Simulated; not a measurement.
# Geometry relaxation, with input and output: CdSe$_{2}$ (part 2 of 3)

Continued. System: CdSe$_{2}$ (P-6m2, 3 atoms in the cell). Method: DFT, r2SCAN+rVV10, plane waves, PAW, no spin polarisation; cutoff 500 eV, 12×12×4 k-mesh, Fermi–Dirac smearing of 0.03 eV. The structure was built on a prototype by a generator. The geometry comes from this level: PBEsol.

Geometry of the input (Å; fractional positions):
```
3.3124  0.0000  0.0000
-1.6562  2.8686  0.0000
0.0000  0.0000  8.5040
Cd 0.0000  0.0000  0.0000
Se 0.3333  0.6667  0.2367
Se 0.3333  0.6667  0.7633
```

**Output, continued**
```
Crystal: 3 atoms, lattice volume = 78.452 Å³
Basis set: ecut = 500 eV, 2019 PW (Γ), exchange–correlation on 120×120×288 points (64 copies of the dense FFT grid, shifted against one another)
rVV10 density: all electrons in the spheres
preconditioner: auto → LDOS  [metal: Δε(μ)=0.010 eV  Ē_g=12.483 eV  σ=0.030 eV  W_gap=0.08  n_scr=22 (ndim 8)  ℏωp=20.5 eV  f_vac=0.150  D(μ)=1.26/eV (n_scr^D=2)  β→1.0]
SCF 11 converged in 5 iterations: F = -19220.807994 eV  dr2 = 3.28e-8
  Residual-converged pass: ⟨swp⟩=1.0  Hψ=2054  notcnv=0  max |occ|·‖R‖ = 7.0e-9 eV (tolerance 1.0e-8 eV)  dr2=3.28e-8  dr2_τ=4.44e-9  dr2_onsite=5.64e-8  max |Δocc| = 2.7e-13
relax step  11: F+E_penalty+E_count = -19220.80799439 eV  Δ(F+E_penalty+E_count) = -3.724e-3 eV  max|allowed force component| = 2.836e-2 eV/Å  Δτ_max = 0.0062 Å  P = +0.175 GPa  Ω = 78.452 Å³  energy of the carried Pulay correction = +4.462e-4 eV  (5 SCF iters, dr2 threshold 3.00e-7 eV, accepted)
Crystal: 3 atoms, lattice volume = 78.579 Å³
rVV10 density: all electrons in the spheres
preconditioner: auto → LDOS  [metal: Δε(μ)=0.010 eV  Ē_g=12.475 eV  σ=0.030 eV  W_gap=0.09  n_scr=22 (ndim 8)  ℏωp=20.5 eV  f_vac=0.150  D(μ)=1.22/eV (n_scr^D=2)  β→1.0]
SCF 12 converged in 4 iterations: F = -19220.808235 eV  dr2 = 1.37e-7
relax step  12: F+E_penalty+E_count = -19220.80823465 eV  Δ(F+E_penalty+E_count) = -2.403e-4 eV  max|allowed force component| = 1.360e-2 eV/Å  Δτ_max = 0.0054 Å  P = -0.011 GPa  Ω = 78.579 Å³  energy of the carried Pulay correction = +4.219e-4 eV  (4 SCF iters, dr2 threshold 3.00e-7 eV, accepted)
Crystal: 3 atoms, lattice volume = 78.570 Å³
rVV10 density: all electrons in the spheres
preconditioner: auto → LDOS  [metal: Δε(μ)=0.010 eV  Ē_g=12.476 eV  σ=0.030 eV  W_gap=0.09  n_scr=22 (ndim 8)  ℏωp=20.5 eV  f_vac=0.150  D(μ)=1.23/eV (n_scr^D=2)  β→1.0]
SCF 13 converged in 4 iterations: F = -19220.808249 eV  dr2 = 1.03e-9
relax step  13: F+E_penalty+E_count = -19220.80824859 eV  Δ(F+E_penalty+E_count) = -1.394e-5 eV  max|allowed force component| = 1.142e-3 eV/Å  Δτ_max = 0.0013 Å  P = +0.002 GPa  Ω = 78.570 Å³  energy of the carried Pulay correction = +4.235e-4 eV  (4 SCF iters, dr2 threshold 1.16e-8 eV, accepted)
Basis set: ecut = 500 eV, 2019 PW (Γ), exchange–correlation on 144×144×180 points (64 copies of the dense FFT grid, shifted against one another)
rVV10 density: all electrons in the spheres
Initial wavefunctions: pseudopotential atomic-orbital guess (no wavefunctions were taken with the density)
SCF 14 converged in 7 iterations: F = -19220.817183 eV  dr2 = 1.30e-11
relax step  14: F+E_penalty+E_count = -19220.81718332 eV  Δ(F+E_penalty+E_count) = -8.935e-3 eV  max|allowed force component| = 7.878e-4 eV/Å  Δτ_max = 0.0000 Å  P = +0.120 GPa  Ω = 78.570 Å³  stress off target by 1.85e-1 GPa  SCF on the basis re-selected at this cell (its energy is not comparable with the rows above)  (7 SCF iters)
basis re-selected at this cell: Δ(F+E_penalty+E_count) = -8.935e-3 eV, ΔP = +0.118 GPa vs the last step (what re-selecting the basis moved, of the pressure what is left beyond the Pulay correction that the steps carried, after the strain that the cell walked since its last selection, with what the two solves' SCF thresholds leave and, on support functions, any second-order correction that the steps lacked; it is no measure of the basis error at this ecutwfc). The dense FFT grid was sized anew with the basis: this SCF ran on 36×36×45 points, the steps before it on 30×30×72, so part of this shift can come from that change (see relax.cell in the input reference). This SCF's stress stands 1.85e-1 GPa from its target on what of the cell is left free (relax.cell.stress_tol is 5.00e-2 GPa) and its largest allowed force component is 7.88e-4 eV/Å (relax.f_tol is 1.00e-2 eV/Å): not within both, so this SCF does not close the relaxation
Crystal: 3 atoms, lattice volume = 78.766 Å³
rVV10 density: all electrons in the spheres
preconditioner: auto → LDOS  [metal: Δε(μ)=0.010 eV  Ē_g=12.461 eV  σ=0.030 eV  W_gap=0.09  n_scr=22 (ndim 8)  ℏωp=20.5 eV  f_vac=0.152  D(μ)=1.26/eV (n_scr^D=2)  β→1.0]
SCF 15 converged in 5 iterations: F = -19220.817308 eV  dr2 = 1.15e-8
relax step  15: F+E_penalty+E_count = -19220.81730841 eV  Δ(F+E_penalty+E_count) = -1.251e-4 eV  max|allowed force component| = 8.898e-4 eV/Å  Δτ_max = 0.0016 Å  P = +0.024 GPa  Ω = 78.766 Å³  energy of the carried Pulay correction = -3.902e-5 eV  (5 SCF iters, dr2 threshold 8.55e-8 eV, accepted)
rVV10 density: all electrons in the spheres
iter 1 solved again at ethr=9.60e-8 eV; its pass at ethr=3.10e-3 eV (dr2=4.99e-5 eV) is discarded
SCF iter   1: F=—  HF=-19220.817355 eV  |F-HF|=—  |Δ(HF+E_count)|=         —  Δρ=8.32e-6  dr2=1.46e-8  dr2_τ=2.63e-8  ethr=9.60e-8  ⟨swp⟩=3.0  Hψ=11643  notcnv=0
eigensolver tolerance schedule: the retry pair's looser diagonalisation over-reported the residual by 3417.94 of it (diagonalisation noise at 0.12 of the residual, at the tolerance the schedule requests for it); recorded, not acted on — ethr = c·dr2/N_el stays at c = 1.0e-1
preconditioner: auto → LDOS  [metal: Δε(μ)=0.010 eV  Ē_g=12.465 eV  σ=0.030 eV  W_gap=0.09  n_scr=22 (ndim 8)  ℏωp=20.5 eV  f_vac=0.152  D(μ)=1.25/eV (n_scr^D=2)  β→1.0]
SCF iter   2: F=—  HF=-19220.817351 eV  |F-HF|=—  |Δ(HF+E_count)|=   4.05e-6  Δρ=4.04e-6  dr2=7.73e-9  dr2_τ=4.59e-10  ethr=2.81e-11  ⟨swp⟩=2.1  Hψ=3318  notcnv=0
SCF iter   3: F=—  HF=-19220.817351 eV  |F-HF|=—  |Δ(HF+E_count)|=   4.31e-9  Δρ=5.99e-7  dr2=8.56e-11  dr2_τ=8.48e-11  ethr=1.49e-11  ⟨swp⟩=2.0  Hψ=3304  notcnv=0
SCF iter   4: F=-19220.817351 eV  HF=-19220.817351 eV  |F-HF|=0.00e0  |Δ(HF+E_count)|=  6.04e-10  Δρ=9.92e-8  dr2=1.63e-11  dr2_τ=4.77e-13  ethr=1.00e-12  ⟨swp⟩=5.3  Hψ=7584  notcnv=0
SCF 16 converged in 4 iterations: F = -19220.817351 eV  dr2 = 1.63e-11
relax step  16: F+E_penalty+E_count = -19220.81735102 eV  Δ(F+E_penalty+E_count) = -4.261e-5 eV  max|allowed force component| = 8.636e-4 eV/Å  Δτ_max = 0.0000 Å  P = +0.024 GPa  Ω = 78.766 Å³  stress off target by 3.39e-2 GPa  SCF on the basis re-selected at this cell (its energy is not comparable with the rows above)  (4 SCF iters)
```

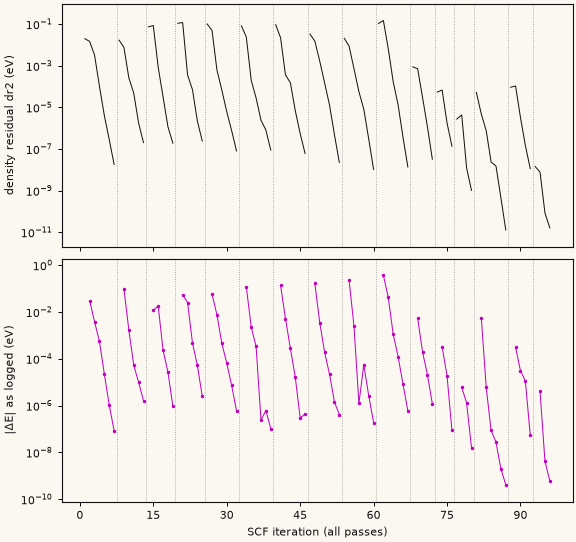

*Convergence of the self-consistent field: density residual dr2 and size of the energy change against the SCF iteration. The dotted lines part the SCF passes of the relaxation: geometry steps, rejected trials and re-solves on a re-selected basis.*

The 16 passes take 4 to 7 iterations each, 96 in all.

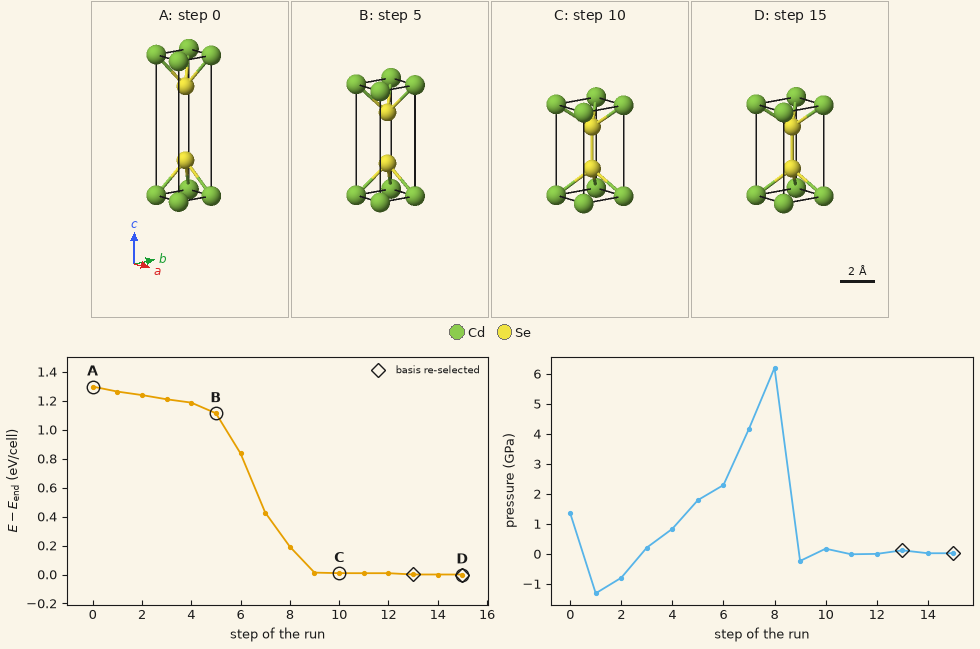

*Frames of the relaxation (ball-and-stick view of the cell of the calculation, seen slightly off an axis) above the curves, on which the letters mark them (the first geometry is step 0 here and step 1 in the log).*

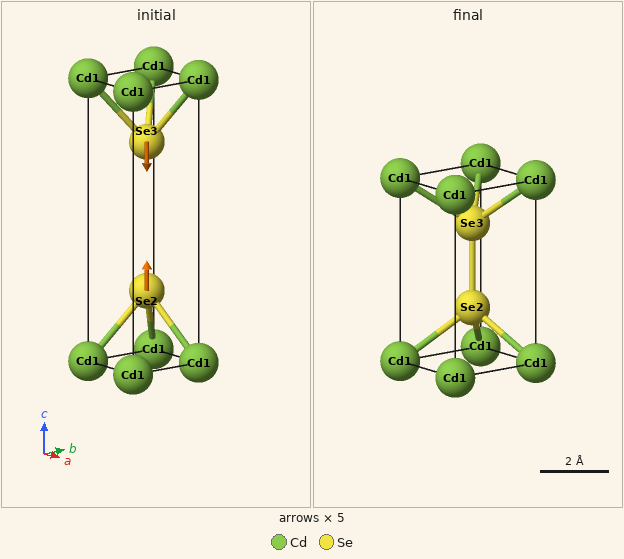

*Before (left) and after (right) the relaxation, at one scale (ball-and-stick view of the cell of the calculation, seen slightly off an axis). The orange arrows give the displacements (without the part carried along by the change of the cell), magnified 5 times.*

The energy falls by 1.298 eV per cell of the calculation in 13 geometry steps. The largest force component goes from 0.086 to 0.00086 eV/Å. The pressure goes from 1.36 to 0.02 GPa. 1 further SCF at an unchanged geometry re-selected the plane-wave basis for the new cell. The largest moves relative to the cell, 0.18 Å, are those of Se2 and Se3. Cd stays in place. The volume changes by −2.5 %, with a = b 3.312 → 4.065 Å (+22.7 %), c 8.504 → 5.505 Å (−35.3 %). Among the contacts that change: Se2–Se3 4.477 → 2.535 Å. New near contacts form: Se2–Se3 (4.48 → 2.53 Å). Among the angles that change: Se2–Cd1–Se3 92.9° → 64.6°, Se2–Cd1–Se2 73.2° → 94.1°, Cd1–Se3–Cd1 73.2° → 94.1°. The space group stays P-6m2 (No. 187). The energy change given includes the shifts at the re-selections in mid-walk, which come without any move. A last SCF at the same geometry on a re-selected plane-wave basis shifts the energy by next to nothing (0.0 meV per cell of the calculation). (Atoms are counted from 1 in the order of the input.)

```
basis re-selected at this cell: Δ(F+E_penalty+E_count) = -4.261e-5 eV, ΔP = +0.001 GPa vs the last step (what re-selecting the basis moved, of the pressure what is left beyond the Pulay correction that the steps carried, after the strain that the cell walked since its last selection, with what the two solves' SCF thresholds leave and, on support functions, any second-order correction that the steps lacked; it is no measure of the basis error at this ecutwfc). This SCF's stress stands 3.39e-2 GPa from its target on what of the cell is left free (relax.cell.stress_tol is 5.00e-2 GPa) and its largest allowed force component is 8.64e-4 eV/Å (relax.f_tol is 1.00e-2 eV/Å): within both
SCF converged after 4 iterations
Free energy (F): -19220.817351 eV
Harris-Foulkes:  -19220.817351 eV  (|F-HF|=0.00e0)
Internal energy: -19220.813728 eV  (E = F + TS)
E sigma→0 (E₀):  -19220.815539 eV
Entropy (-TS):   -0.003623 eV (-1.208 meV/atom)
Fermi energy:    7.895573 eV
--- Per-component energies (eV) ---
  E_band       = -1318.889007
  E_kinetic    = 740.802278
  E_local      = -8841.161375  (includes V_loc(G=0)·N_el)
  E_nonlocal   = -1154.150385
  E_hartree    = 4256.212990
  E_xc         = -359.386373
  E_vxc        = -454.721590  (∫ρ·V_xc dr)
  E_paw        = -7957.370719  (= ΣΔE_a)
  E_vpaw       = -149.813242  (= ΣTr[D̂ρ^β])
  E_aug_tail   = -0.000407  (compensation charges beyond the density's cutoff)
  E_vtau       = 27.729655  (kinetic-family band-sum trace: ∫τ·v_τ [+ j·A + Jᵃ·Aᵃ] dr)
  E_ewald      = -5901.665425
  E_core_change = -4.094311  (= ΣΔE_core)
  E_smearing   = -0.003623  (= −TS)
  E_closure    = 0.000000  (closes the sum)
  Σ components = -19220.817351   (vs F -19220.817351, Δ=0.00e0)
--- Forces (eV/Å), atoms counted from 1 ---
  atom   1  Cd    -0.00000000     0.00000000    -0.00000000
  atom   2  Se     0.00000000    -0.00000000    -0.00086361
  atom   3  Se     0.00000000    -0.00000000     0.00086361
  max |Σ_I F_I| component: 2.54e-17 eV/Å
--- Stress (GPa, compression-positive) ---
        0.033868      -0.000000       0.000000
       -0.000000       0.033868      -0.000000
        0.000000      -0.000000       0.005017
  P = ⅓ Tr σ = 0.0243 GPa (0.243 kbar)
--- Band table (eV; the first three rows and the last of 57) ---
  k-point 0: bands = ["-97.0793", "-57.2499", "-57.2499", "-57.2207", "-40.5084", "-40.4557", "-40.4392", "-40.4392", "-40.4241", "-40.4241", "-40.2864", "-40.2864", "-40.2850", "-40.2850", "-6.7778", "-3.7444", "-0.7399", "-0.7399", "-0.7301", "-0.5604", "-0.5604", "1.8411", "6.3086", "6.3086", "8.4232", "8.4232", "9.5319", "11.9707", "14.2606", "14.2606", "14.3484", "15.5049"]
  k-point 1: bands = ["-97.0793", "-57.2499", "-57.2499", "-57.2207", "-40.5046", "-40.4595", "-40.4382", "-40.4382", "-40.4251", "-40.4251", "-40.2863", "-40.2863", "-40.2851", "-40.2851", "-6.5049", "-4.4833", "-0.7356", "-0.7356", "-0.5982", "-0.5648", "-0.5648", "3.0306", "6.5210", "6.5210", "8.0201", "8.0201", "8.9678", "10.4758", "13.0010", "14.5696", "14.5696", "17.6902"]
  k-point 2: bands = ["-97.0793", "-57.2499", "-57.2499", "-57.2207", "-40.5001", "-40.4641", "-40.4370", "-40.4370", "-40.4263", "-40.4263", "-40.2862", "-40.2862", "-40.2852", "-40.2852", "-5.8919", "-5.4503", "-0.7310", "-0.7310", "-0.5693", "-0.5693", "-0.5348", "5.3619", "6.3465", "6.9360", "6.9360", "7.4335", "7.4335", "10.4968", "12.0927", "14.9400", "14.9400", "17.4572"]
  k-point 56: bands = ["-97.0793", "-57.2504", "-57.2503", "-57.2206", "-40.5000", "-40.4639", "-40.4371", "-40.4370", "-40.4264", "-40.4263", "-40.2860", "-40.2860", "-40.2851", "-40.2850", "-5.6034", "-4.9196", "-0.7497", "-0.5311", "-0.4152", "-0.3645", "-0.2302", "3.6069", "4.6625", "4.7477", "5.6357", "6.1219", "7.4963", "13.1333", "14.6568", "15.7601", "16.5979", "16.9685"]
--- Relaxed structure (14 steps of the walk, 14 accepted, 2 SCFs on fresh bases) ---
  F+E_penalty+E_count = -19220.81735102 eV   max|allowed force component| = 8.636e-4 eV/Å   (the final SCF, on the basis selected at the relaxed cell)
  cell:  # Å, volume = 78.7660 Å³
    - [4.0648360707674795, 3.542522157401669e-11, -6.707253640624025e-29]
    - [-2.0324180354144183, 3.5202512994862443, -6.663988483129886e-18]
    - [-2.849951960095826e-32, -1.9755368093322232e-17, 5.504549899183858]
  atoms:
    - { symbol: Cd, position: [-3.081511760456634e-33, -2.878355989888599e-17, -8.499564411539837e-21] }
    - { symbol: Se, position: [0.33333333333333315, 0.6666666666666666, 0.2697451958899116] }
    - { symbol: Se, position: [0.33333333333333315, 0.6666666666666666, 0.7302548041100881] }
```

**File rho_z.tsv**
```
# z_ang	rho[e/angstrom^3]
# format = dft-planar-average/11
# lattice	4.064836071	0.000000000	-0.000000000
# lattice	-2.032418035	3.520251299	-0.000000000
# lattice	-0.000000000	-0.000000000	5.504549899
# sites	3
# site	48	0.000000000	-0.000000000	-0.000000000
# site	34	-0.000000000	2.346834200	1.484825891
# site	34	-0.000000000	2.346834200	4.019724008
0.000000	1.490789e0
0.122323	1.409590e0
0.244647	1.195556e0
0.366970	9.203056e-1
0.489293	6.620230e-1
0.611617	4.726597e-1
0.733940	3.707333e-1
0.856263	3.567799e-1
0.978587	4.327479e-1
1.100910	6.160993e-1
1.223233	9.096715e-1
1.345557	1.228306e0
1.467880	1.393180e0
1.590203	1.282029e0
1.712527	9.685279e-1
1.834850	6.347386e-1
1.957173	3.946019e-1
2.079497	2.545408e-1
2.201820	1.787235e-1
2.324143	1.369628e-1
2.446467	1.110223e-1
2.568790	9.409351e-2
2.691113	8.584773e-2
2.813437	8.584773e-2
2.935760	9.409351e-2
```

Cost: the r2SCAN+rVV10 relaxation behind this (3 atoms in its input) took 4.9 min of wall time on 2 threads of Intel Xeon at 2.7 GHz, with a peak memory of 0.74 GiB. Launch command: `dft run input.yaml --threads 2 --pin off --max-ram 2211MiB --backend cpu --events-out ev --progress --plain --runs-dir out`. The host was shared, so the time is rough. The program was a development build.
